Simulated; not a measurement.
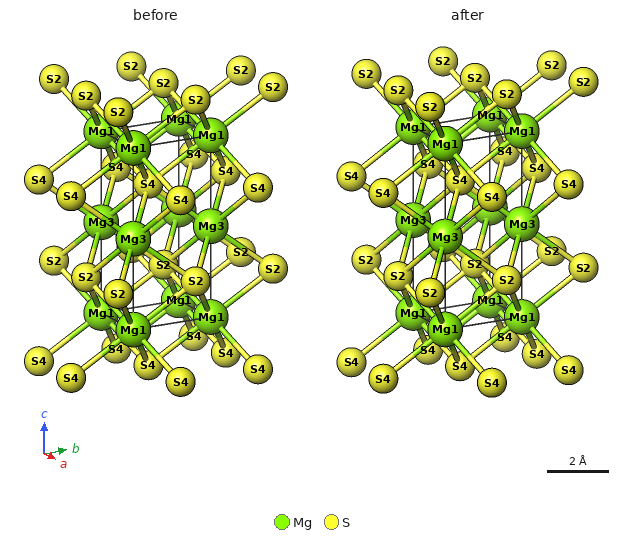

The structure of a crystal of MgS (a generated structure, set up in P6_3/mmc) before (left) and after (right) a relaxation, at one scale.

The picture is a ball-and-stick view of the cell of the calculation, seen slightly off an axis.

Case: stacking AA.

Level of theory: DFT PBE, scalar-relativistic, plane waves, PAW. Settings: plane-wave cutoff 420 eV; k-point mesh 9 × 9 × 6; occupations gaussian; smearing width 0.02 eV; no spin polarisation; cell and atoms relaxed; force threshold 0.01 eV/Å; at most 45 steps.

**What changed between the two?**

After 2 accepted moves (4 points after the start) the energy has fallen by 5.5 meV per atom. All forces vanish by symmetry, so only the cell relaxes. The pressure goes from 0.54 to 0.00 GPa. The line search rejected the trial step at point 1 of the run, counted from 0. At 1 point the geometry stayed and the basis and grid were re-selected for the new cell (energy shift of less than 0.05 meV per atom at most each time). The atoms keep their places relative to the cell (all moves are under 0.005 Å). Cell: a = b 3.698 → 3.666 Å (−0.9 %), c 6.039 → 6.179 Å (+2.3 %). Volume +0.6 %. Near-neighbour distances that change, for instance: Mg1–S2 2.615 → 2.620 Å. The space group stays P6_3/mmc (No. 194). Cost: 18 s on 1 thread of Arm Neoverse V1, with other jobs on the host, peak memory 0.35 GiB.
